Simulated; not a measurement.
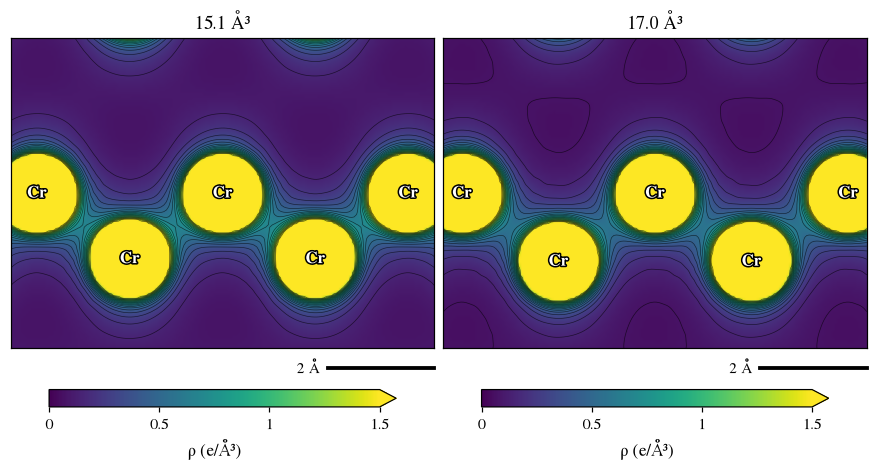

Cr. The valence pseudo-density of cells scaled evenly to different volumes (given per atom above each panel), on the (011̄) plane of each (indices in the axes of the cell below), at one length scale and on one colour scale.

A generated structure, not necessarily the stable one; spin-polarised.

Level of theory: DFT, PBEsol, plane waves (420 eV) with PAW, scalar-relativistic.

The density is the valence pseudo-density of a PAW calculation; it isn't the true density close to the nuclei.

The largest cell:

```yaml
crystal:
  lattice:
    - [0.00000, 2.56929, 2.56929]
    - [2.56929, 0.00000, 2.56929]
    - [2.56929, 2.56929, 0.00000]
  atoms:
    - { symbol: Cr, position: [0.12500, 0.12500, 0.12500] }
    - { symbol: Cr, position: [0.87500, 0.87500, 0.87500] }
```

| volume (Å³/atom) | Cr–Cr contact in the plane (Å) | ρ at its midpoint (e/Å³) | pressure (GPa) | largest moment (μB) | 
| --- | --- | --- | --- | --- |
| 15.08 | 2.139 | 0.671 | 11.6 | 1.58 | 
| 16.33 | 2.197 | ? | ? | ? | 
| 16.96 | 2.225 | 0.571 | 1.9 | 2.04 | 

Q: What values belong in the row with question marks?

A: Over the known rows ln ρ falls by 1.88 per Å of Cr–Cr distance (the line through the two), which gives 0.602 e/Å³ at 2.197 Å; the calculation gives 0.600 e/Å³. For the pressure, a straight line in volume between the neighbouring rows gives 5.2 GPa; the calculation gives 4.4, lower because pressure rises ever faster on compression. For the largest moment, a straight line in volume between the neighbouring rows gives 1.89 μB; the calculation gives 1.90.

Cost: 3 timed runs behind this (PBEsol equation of state; inputs of 2 atoms) needed 6.9 to 7.3 s of wall time each, on 2 threads (processor not recorded). The program was a development build.
